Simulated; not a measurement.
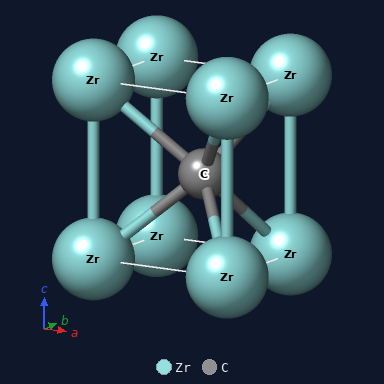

System: ZrC, space group P-6m2 (No. 187) (cell built by us, not taken from a database). The picture shows the conventional cell.

Starting cell:
```
CELL_PARAMETERS angstrom
3.27292 0.00000 0.00000
-1.63646 2.83443 0.00000
0.00000 0.00000 2.93105
ATOMIC_POSITIONS crystal
Zr 0.00000 0.00000 0.00000
C 0.66667 0.33333 0.50000
```

One of the inputs:
```
crystal:
  lattice:
    - [3.2945950761, 0.0, 0.0]
    - [-1.6472975381, 2.8532030311, 0.0]
    - [0.0, 0.0, 2.9504582248]
  atoms:
    - { symbol: Zr, position: [0.0, 0.0, 0.0] }
    - { symbol: C, position: [0.6666666667, 0.3333333333, 0.5] }
basis:
  ecutwfc: 500
  ecutrho_ratio: 4
kpoints:
  mp_grid: { grid: [12, 12, 12] }
hamiltonian:
  xc: r2scan
scf:
  occupations: { method: gaussian, width: 0.05 }
output:
  forces: true
  stress: true
  eigenvalues: true
relax:
  f_tol: 0.01
  max_steps: 40
  cell: { stress_tol: 0.1, fix: [volume] }
```

Launched with:
```bash
dft run input.yaml --threads 2 --pin off --max-ram 2662MiB --backend cpu --events-out ev --progress --plain --runs-dir out
```

Calculation: plane-wave density functional theory, PAW datasets, Gaussian smearing 0.05 eV: equation of state, the given cell scaled in volume with shape and atoms relaxed at each volume (as far as symmetry leaves them free); third-order Birch-Murnaghan fit. Level: r2SCAN, no spin polarisation.

PAW set soft_2; wave cutoff 500 eV; k mesh 12×12×12.

V(given) is 13.60 Å³/atom.

Predict the energy above the given cell and pressure against V/V(given). The V/V(given) takes the values 0.96, 0.98, 1.00, 1.02, 1.04, 1.07.

A third-order Birch–Murnaghan fit gives V0 = 13.60 Å³/atom, B0 = 189 GPa and B′ = 3.1. The energy above the given cell is 13.70 meV/atom at V/V(given) 0.96 and 35.58 meV/atom at 1.07; the lowest computed point is at V/V(given) 1.00 (0.00 meV/atom), and no other minimum shows among the points. The pressure falls from 8.4 GPa at V/V(given) 0.96 to −11.4 GPa at 1.07, and changes sign near 1.00. The solid is metallic at every point.

```json
{"V/V(given)": "0.96", "energy above the given cell (meV/atom)": "13.70", "pressure (GPa)": "8.4"}
{"V/V(given)": "0.98", "energy above the given cell (meV/atom)": "3.35", "pressure (GPa)": "4.0"}
{"V/V(given)": "1.00", "energy above the given cell (meV/atom)": "0.00", "pressure (GPa)": "0.0"}
{"V/V(given)": "1.02", "energy above the given cell (meV/atom)": "3.03", "pressure (GPa)": "-3.6"}
{"V/V(given)": "1.04", "energy above the given cell (meV/atom)": "12.02", "pressure (GPa)": "-7.0"}
{"V/V(given)": "1.07", "energy above the given cell (meV/atom)": "35.58", "pressure (GPa)": "-11.4"}
```

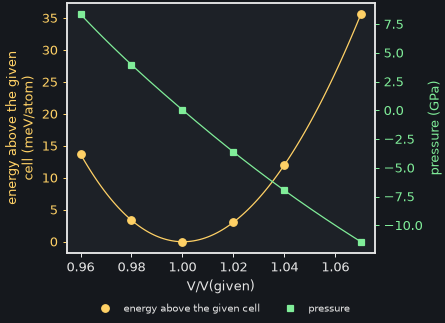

Wall-clock times with 2 atoms in the input, where recorded: r2SCAN fixed-volume relaxation (5 runs), 24 to 26 s each; r2SCAN single point, 30 s. They ran on 2 threads of Arm Neoverse V1. The times give a sense of scale, and aren't a controlled comparison. The hosts were shared, so the times are rough. The program was a development build.
